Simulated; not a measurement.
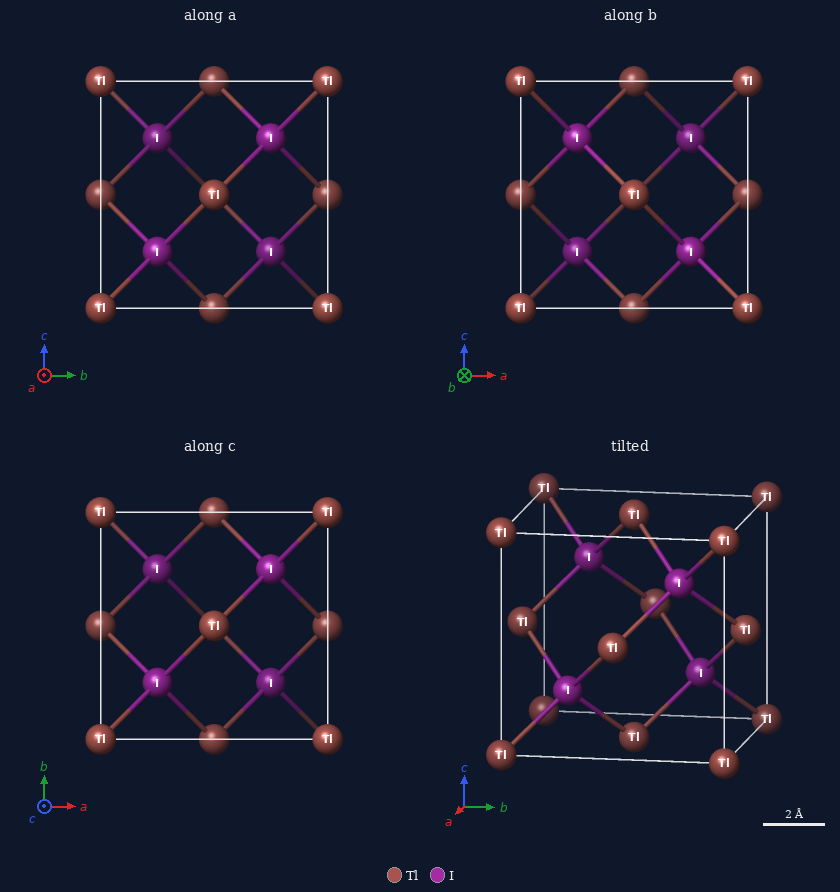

Ball-and-stick drawing of the structure, looking along the a axis, along the b axis, along the c axis and slightly off an axis. Lines trace the edges of the conventional unit cell.

Lattice parameters: a = 7.4962 Å, b = 7.4962 Å, c = 7.4962 Å, α = 90.000°, β = 90.000°, γ = 90.000°.

From the views, write a CIF in P1 with every atom of the cell.

```cif
data_structure
_symmetry_space_group_name_H-M 'P 1'
_symmetry_Int_Tables_number 1
_cell_length_a 7.4962
_cell_length_b 7.4962
_cell_length_c 7.4962
_cell_angle_alpha 90.000
_cell_angle_beta 90.000
_cell_angle_gamma 90.000
_cell_volume 421.24
loop_
_atom_site_label
_atom_site_type_symbol
_atom_site_fract_x
_atom_site_fract_y
_atom_site_fract_z
_atom_site_occupancy
Tl1 Tl 0.0000 0.0000 0.0000 1
I1 I 0.2500 0.2500 0.7500 1
Tl2 Tl 0.0000 0.5000 0.5000 1
I2 I 0.2500 0.7500 0.2500 1
Tl3 Tl 0.5000 0.0000 0.5000 1
I3 I 0.7500 0.2500 0.2500 1
Tl4 Tl 0.5000 0.5000 0.0000 1
I4 I 0.7500 0.7500 0.7500 1
```

Starting structure: a structure type filled with these elements by a generator (whether the compound takes this form wasn't checked). The cell was then strained or its atoms displaced on purpose. It was run through an electronic-structure code as a DFT input.

Time and hardware: the r2SCAN single point behind this (2 atoms in its input) took 5.5 s (wall time) on 4 threads of Arm Neoverse N1. Command: `dft run input.yaml --threads 4 --pin off --max-ram 3686MiB --backend cpu --events-out ev --progress --plain --runs-dir out`. The host was shared with other jobs. The program was a development build.
